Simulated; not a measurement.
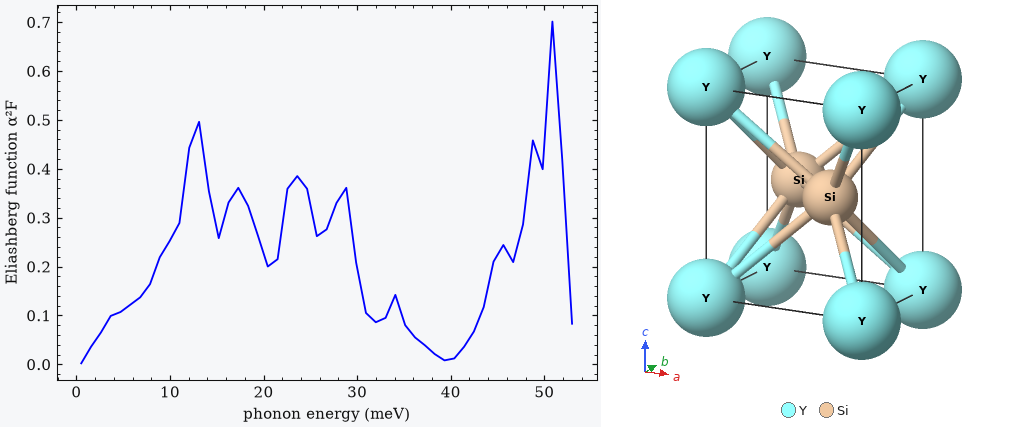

The plot gives the computed Eliashberg function α²F against phonon energy for YSi₂, space group P6/mmm (No. 191) (cell built by us, not taken from a database). The cell is drawn beside the plot.

Starting cell:
```xyz
3
Lattice="4.0751 0.0000 0.0000 -2.0376 3.5292 0.0000 0.0000 0.0000 3.8832" Properties=species:S:1:pos:R:3 pbc="T T T"
Y     0.0000    0.0000    0.0000
Si    0.0000    2.3528    1.9416
Si    2.0376    1.1764    1.9416
```

Computed with an electronic-structure code: plane-wave density functional theory, PAW datasets, Methfessel-Paxton smearing 0.2 eV: Eliashberg function alpha2F from a displaced supercell, averaged over each step of the axis. Level: PBEsol, no spin polarisation.

PAW set soft_2; wave cutoff 420 eV; k mesh 10×10×10; supercell (2, 2, 2); fine mesh 20×20×20.

**Where are the peaks of the Eliashberg function, and where does it end?**

The strongest peak lies near 50.9 meV, with others near 13.1, 23.6 and 48.8 meV; the spectrum ends near 53.5 meV.

Limits of the calculation: not converged in the fine mesh; small supercell, couplings not converged in it.

Run time: the PBEsol phonon run behind this took 58 s on 8 threads of AMD EPYC 9R45 (Zen 5), with a peak memory of 3.2 GiB. Command: `dft run input.yaml --threads 8 --pin off --max-ram 15360MiB --backend cpu --events-out ev --progress --plain --runs-dir out`. The host was shared, so the time is rough. The program was a development build.
